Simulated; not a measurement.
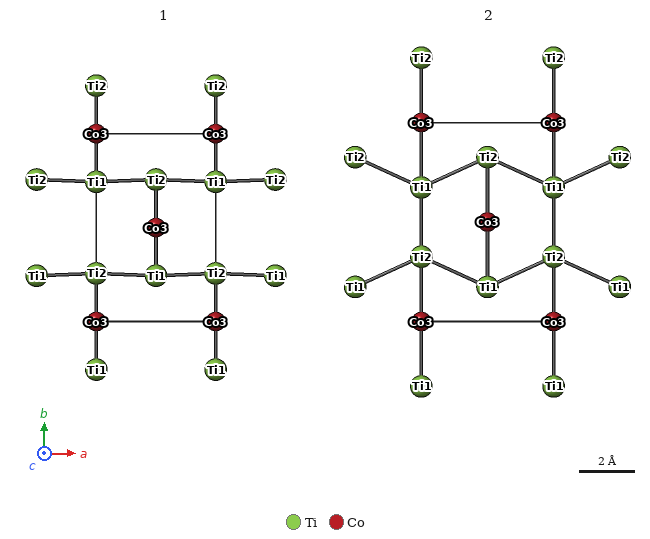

Two geometries of crystalline Ti2Co (a generated structure, set up in Cmmm) (coarse preliminary run), drawn at one scale. One is the start of a relaxation, the other its converged end. Style: ball-and-stick. Shown: the conventional cell (2 times the calculation's cell), along the c axis. Lengths and directions refer to the drawn axes.

Method: DFT PBE, scalar-relativistic, plane waves, PAW. (plane-wave cutoff 420 eV; k-point mesh 6 × 6 × 6; occupations gaussian; smearing width 0.1 eV; collinear spin; cell and atoms relaxed; force threshold 0.04 eV/Å; at most 70 steps)

> Which one is relaxed?

Structure 2 is the relaxed one. After 7 accepted moves (9 points after the start) the energy has fallen by 1364 meV per atom. The largest force component goes from 8.1 to 0.012 eV/Å. The pressure goes from 46.61 to 0.17 GPa. At 2 points the geometry stayed and the basis and grid were re-selected for the new cell (energy shift of 4.1 meV per atom at most each time). The largest moves relative to the cell, 0.51 Å, are those of Ti1 and Ti2. Ti1 goes along −b. Co stays in place. Cell: a 4.389 → 4.866 Å (+10.9 %), b 6.907 → 7.318 Å (+5.9 %), c 2.849 → 2.567 Å (−9.9 %). Volume +5.8 %. Some distances before and after: Ti1–Ti2 3.369 → 2.545 Å, Ti1–Co3 1.769 → 2.386 Å, Ti1–Ti2 (another image) 2.196 → 2.676 Å, Co3–Co3 2.849 → 2.567 Å. New bonds form: Ti1–Ti2 (3.37 → 2.55 Å). Bond angles that change, for instance: Ti2–Ti1–Ti2 175.6° → 130.8°, Ti2–Ti1–Co3 87.8° → 65.4°. The space group stays Cmmm (No. 65). The program noted that the starting moments weren't kept. The run may lie on a higher electronic state than the lowest, so the end point isn't shown to be the ground-state structure.

The PBE cell relaxation behind this (3 atoms in its input) needed 2.4 min of wall time on one thread of Intel Xeon Platinum 8375C (Ice Lake), with a peak memory of 0.48 GiB. Launch command: `dft run input.yaml --threads 1 --pin off --max-ram 2560MiB --backend cpu --events-out ev --progress --plain --runs-dir out`. The host was shared, so the time is rough. The program was a development build.
